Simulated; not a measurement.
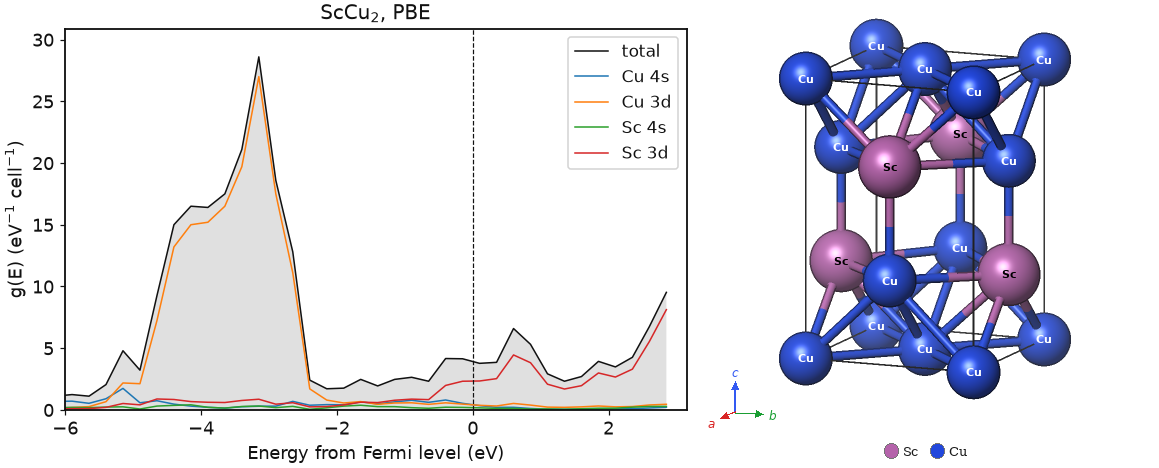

Density of states of ScCu2, space group P4/nmm (No. 129), 6 atoms in the cell, a structure borrowed from another compound, beside the structure. Computed with an electronic-structure code: DFT with PBE, PAW plane waves, no spin polarisation, 9×9×6 k mesh, 420 eV cutoff. Energies are counted from the Fermi level. The partial curves are projected on Löwdin-orthogonalised atomic shells.

It is a metal. The density of states at the Fermi level is about 4 per eV and cell (mean within 0.25 eV), or 0.66 per atom. By projected weight, the states within 0.3 eV of the Fermi level are Sc 3d (70 %), Cu 4s (15 %) and Cu 3d (10 %). Over the range shown, the centre of the Cu 3d weight lies 3.4 eV below the Fermi level, and the shell is essentially full. The tallest peak in the window is at −3.2 eV; by projected weight it is Cu 3d almost alone.

The structure was built from a prototype or by substitution, so it need not be a known phase. The atoms aren't at rest in this cell (largest force 1.6 eV/Å), so the relaxed material can differ. The cell is at 17 GPa in this functional.

The run behind this (6 atoms in its input) needed 81 s of wall time on one thread (processor not recorded). The program was a development build.
